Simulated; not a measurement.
**Mending a single-point calculation on AlGaP$_{2}$**

System: AlGaP$_{2}$ (P-4m2, 4 atoms in the cell).
Method of run 1: DFT, PBE, plane waves, PAW, no spin polarisation.

The structure was built on a prototype by a generator; it need not be a known phase. Some settings of this run were made unusual or wrong on purpose. The geometry comes from this level: r2SCAN. Text and figures count atoms from 1; the logs count them from 0 in places.

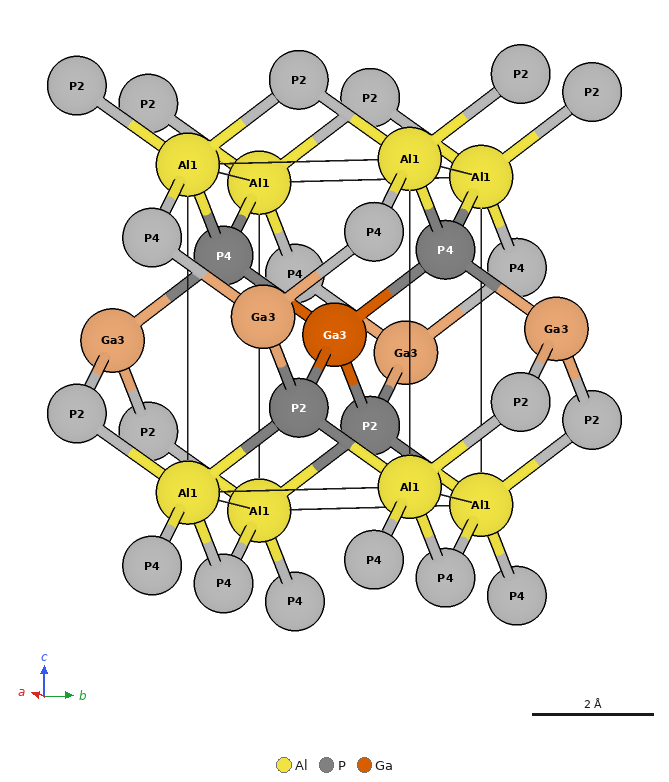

Figure 1. The structure (ball-and-stick view of the cell of the calculation, seen at an oblique angle; neighbours outside the cell are drawn fainter; atoms are numbered from 1 in the order of the input). Near neighbours in the crystal (not all of them lie inside the picture): Al has 4 P at 2.37 Å; P has 2 Al at 2.37 Å and 2 Ga at 2.37 Å; Ga has 4 P at 2.37 Å.

## Input file, run 1
```yaml
crystal:
  lattice:
    - [3.8678918866, 0.0, 0.0]
    - [0.0, 3.8678918866, 0.0]
    - [0.0, 0.0, 5.4586812611]
  atoms:
    - { symbol: Al, position: [0.0, 0.0, 0.0] }
    - { symbol: P, position: [0.0, 0.5, 0.2498138054] }
    - { symbol: Ga, position: [0.5, 0.5, 0.5] }
    - { symbol: P, position: [0.5, 0.0, 0.7501861946] }
kpoints:
  mp_grid: { grid: [2, 4, 6] }
hamiltonian:
  xc: pbe
scf:
  occupations: { method: fixed }
  n_extra_bands: 5
output:
  forces: true
  stress: true
  eigenvalues: true
```

Command:
```bash
dft run input.yaml --threads 4 --pin off --max-ram 3686MiB --backend cpu --events-out ev --progress --plain --runs-dir out
```

Hardware: 4 threads of Arm Neoverse N1, 16 GiB of memory available, shared host.

## Output, shortened to warnings, some set-up lines, iterations and results (run 1)
```
Warning: crystal.symmetry: narrowed to the stabiliser of the k-point mesh — unitary ops 8 → 4; excluded 4 operations that carry a point of the 2×4×6 mesh (shift [0, 0, 0]) off the mesh (the run samples exactly the mesh kpoints.mp_grid names, as under crystal.symmetry.detect: false, and its converged state has the mesh's symmetry, not the crystal's; ε∞, the Born charges and the force constants of …
Basis set: ecut = 420 eV, 1611 PW (Γ), exchange–correlation on 54×54×80 points (8 copies of the dense FFT grid, shifted against one another)
Symmetry: 4 space group operations
k-points: 24 of 48 (time reversal used)
Initial density: superposition of atomic densities (neutral atoms: chi_scale 0, normalization atom), corrected by the library's trained network
[...]
SCF iter   1: F=—  HF=-5833.322234 eV  |F-HF|=—  |Δ(HF+E_count)|=         —  Δρ=5.54e-3  dr2=2.16e-2  ethr=1.77e-3  ⟨swp⟩=5.2  Hψ=2067  notcnv=0  defer=67
SCF iter   2: F=—  HF=-5833.317801 eV  |F-HF|=—  |Δ(HF+E_count)|=   4.43e-3  Δρ=2.54e-3  dr2=4.28e-3  ethr=8.31e-5  ⟨swp⟩=2.0  Hψ=773  notcnv=0  defer=72
SCF iter   3: F=—  HF=-5833.318325 eV  |F-HF|=—  |Δ(HF+E_count)|=   5.24e-4  Δρ=9.45e-4  dr2=2.09e-3  ethr=1.64e-5  ⟨swp⟩=3.2  Hψ=673  notcnv=0  defer=72
SCF iter   4: F=—  HF=-5833.317875 eV  |F-HF|=—  |Δ(HF+E_count)|=   4.50e-4  Δρ=2.21e-4  dr2=6.86e-5  ethr=8.02e-6  ⟨swp⟩=2.5  Hψ=588  notcnv=0  defer=72
SCF iter   5: F=—  HF=-5833.317914 eV  |F-HF|=—  |Δ(HF+E_count)|=   3.86e-5  Δρ=6.45e-5  dr2=3.91e-6  ethr=2.64e-7  ⟨swp⟩=2.2  Hψ=740  notcnv=0  defer=71
SCF iter   6: F=—  HF=-5833.317914 eV  |F-HF|=—  |Δ(HF+E_count)|=   3.47e-7  Δρ=2.82e-5  dr2=4.89e-7  ethr=1.50e-8  ⟨swp⟩=2.0  Hψ=722  notcnv=0  defer=71
SCF iter   7: F=-5833.317914 eV  HF=-5833.317914 eV  |F-HF|=1.61e-8  |Δ(HF+E_count)|=   3.59e-7  Δρ=8.85e-6  dr2=9.22e-8  ethr=3.85e-10  ⟨swp⟩=12.3  Hψ=2958  notcnv=0
SCF 1 converged in 7 iterations: F = -5833.317914 eV  dr2 = 9.22e-8
SCF converged after 7 iterations
Free energy (F): -5833.317914 eV
Harris-Foulkes:  -5833.317914 eV  (|F-HF|=1.61e-8)
Internal energy: -5833.317914 eV  (E = F + TS)
E sigma→0 (E₀):  -5833.317914 eV
Fermi energy:    6.057581 eV
--- Per-component energies (eV) ---
  E_band       = -61.605565
  E_kinetic    = 281.501138
  E_local      = -2588.534120  (includes V_loc(G=0)·N_el)
  E_nonlocal   = 503.849490
  E_hartree    = 1191.098777
  E_xc         = -232.425573
  E_vxc        = -209.228155  (∫ρ·V_xc dr)
  E_paw        = -3595.897157  (= ΣΔE_a)
  E_vpaw       = -431.393444  (= ΣTr[D̂ρ^β])
  E_aug_tail   = -0.000106  (compensation charges beyond the density's cutoff)
  E_ewald      = -1392.910365
  E_smearing   = -0.000000  (= −TS)
  E_closure    = 0.000000  (closes the sum)
  Σ components = -5833.317914   (vs F -5833.317914, Δ=0.00e0)
--- Forces (eV/Å), atoms counted from 1 ---
  atom   1  Al     0.00000000     0.00000000     0.02053083
  atom   2  P      0.00000000     0.00000000    -0.21750885
  atom   3  Ga     0.00000000     0.00000000     0.06753741
  atom   4  P      0.00000000     0.00000000     0.12950165
  max |Σ_I F_I| component: 6.10e-5 eV/Å
--- Stress (GPa, compression-positive) ---
        7.298007       0.000000       0.000000
        0.000000       1.737664       0.000000
        0.000000       0.000000       0.228734
  P = ⅓ Tr σ = 3.0881 GPa (30.881 kbar)
```

**Diagnose this run and give a change of the input that cures it.**

Some settings of this run were drawn to be unusual or wrong. It converged; results that depend on the unusual settings are not reference values. Warnings of the run: the k-point mesh lowers the symmetry that the run can use.

A run of the same system that converges differs from this input as follows (lines with − go, lines with + come):
```diff
-  mp_grid: { grid: [2, 4, 6] }
+  mp_grid: { grid: [4, 4, 4] }
```

## Output, shortened to warnings, some set-up lines, iterations and results (run 2)
```
Basis set: ecut = 420 eV, 1611 PW (Γ), exchange–correlation on 54×54×80 points (8 copies of the dense FFT grid, shifted against one another)
Symmetry: 8 space group operations
k-points: 18 of 64 (time reversal used)
Initial density: superposition of atomic densities (neutral atoms: chi_scale 0, normalization atom), corrected by the library's trained network
[...]
SCF iter   1: F=—  HF=-5833.903389 eV  |F-HF|=—  |Δ(HF+E_count)|=         —  Δρ=1.24e-3  dr2=1.53e-3  ethr=1.77e-3  ⟨swp⟩=5.1  Hψ=1555  notcnv=0  defer=49
SCF iter   2: F=—  HF=-5833.901247 eV  |F-HF|=—  |Δ(HF+E_count)|=   2.14e-3  Δρ=7.28e-4  dr2=3.63e-4  ethr=5.88e-6  ⟨swp⟩=2.9  Hψ=819  notcnv=0  defer=54
SCF iter   3: F=—  HF=-5833.901185 eV  |F-HF|=—  |Δ(HF+E_count)|=   6.19e-5  Δρ=2.98e-4  dr2=4.77e-5  ethr=1.40e-6  ⟨swp⟩=2.0  Hψ=568  notcnv=0  defer=54
SCF iter   4: F=—  HF=-5833.901276 eV  |F-HF|=—  |Δ(HF+E_count)|=   9.09e-5  Δρ=7.70e-5  dr2=4.54e-6  ethr=1.83e-7  ⟨swp⟩=2.4  Hψ=430  notcnv=0  defer=51
SCF iter   5: F=—  HF=-5833.901279 eV  |F-HF|=—  |Δ(HF+E_count)|=   2.68e-6  Δρ=2.40e-5  dr2=8.13e-7  ethr=1.75e-8  ⟨swp⟩=2.4  Hψ=509  notcnv=0  defer=53
SCF iter   6: F=—  HF=-5833.901279 eV  |F-HF|=—  |Δ(HF+E_count)|=   5.37e-9  Δρ=1.51e-5  dr2=1.08e-7  ethr=3.13e-9  ⟨swp⟩=2.0  Hψ=394  notcnv=0  defer=53
SCF iter   7: F=-5833.901279 eV  HF=-5833.901279 eV  |F-HF|=7.16e-8  |Δ(HF+E_count)|=   5.59e-8  Δρ=7.82e-6  dr2=4.16e-8  ethr=3.85e-10  ⟨swp⟩=12.3  Hψ=2253  notcnv=0
SCF 1 converged in 7 iterations: F = -5833.901279 eV  dr2 = 4.16e-8
SCF converged after 7 iterations
Free energy (F): -5833.901279 eV
Harris-Foulkes:  -5833.901279 eV  (|F-HF|=7.16e-8)
Internal energy: -5833.901279 eV  (E = F + TS)
E sigma→0 (E₀):  -5833.901279 eV
Fermi energy:    6.003767 eV
--- Per-component energies (eV) ---
  E_band       = -62.766898
  E_kinetic    = 280.165077
  E_local      = -2587.266011  (includes V_loc(G=0)·N_el)
  E_nonlocal   = 503.689654
  E_hartree    = 1190.264440
  E_xc         = -232.207457
  E_vxc        = -208.946169  (∫ρ·V_xc dr)
  E_paw        = -3595.636511  (= ΣΔE_a)
  E_vpaw       = -430.951689  (= ΣTr[D̂ρ^β])
  E_aug_tail   = -0.000106  (compensation charges beyond the density's cutoff)
  E_ewald      = -1392.910365
  E_smearing   = -0.000000  (= −TS)
  E_closure    = 0.000000  (closes the sum)
  Σ components = -5833.901279   (vs F -5833.901279, Δ=0.00e0)
--- Forces (eV/Å), atoms counted from 1 ---
  atom   1  Al     0.00000000     0.00000000     0.00000000
  atom   2  P      0.00000000     0.00000000    -0.08504161
  atom   3  Ga    -0.00000000     0.00000000     0.00000000
  atom   4  P      0.00000000     0.00000000     0.08504161
  max |Σ_I F_I| component: 2.78e-17 eV/Å
--- Stress (GPa, compression-positive) ---
        2.280942       0.000000      -0.000000
        0.000000       2.280942       0.000000
       -0.000000       0.000000       1.529122
  P = ⅓ Tr σ = 2.0303 GPa (20.303 kbar)
```

## The two runs side by side

```tsv
quantity	run 1	run 2
outcome	converged	converged
free energy per atom (eV)	−1458.3295	−1458.4753
gap on the mesh (eV)	1.58	1.62
pressure (GPa)	3.09	2.03
largest force (eV/Å)	0.218	0.085
SCF iterations	7	7
irreducible k-points	24	18
plane waves at Γ	1611	1611
wall time (shared host)	2 s	1.6 s
```

The free energy of run 2 is 145.8 meV per atom lower, which measures how much it depends on this numerical setting. The gap on the mesh goes from 1.58 to 1.62 eV. The pressure goes from 3.09 to 2.03 GPa. The largest force goes from 0.218 to 0.085 eV/Å. The number of SCF iterations is the same. The irreducible k-points go from 24 to 18.
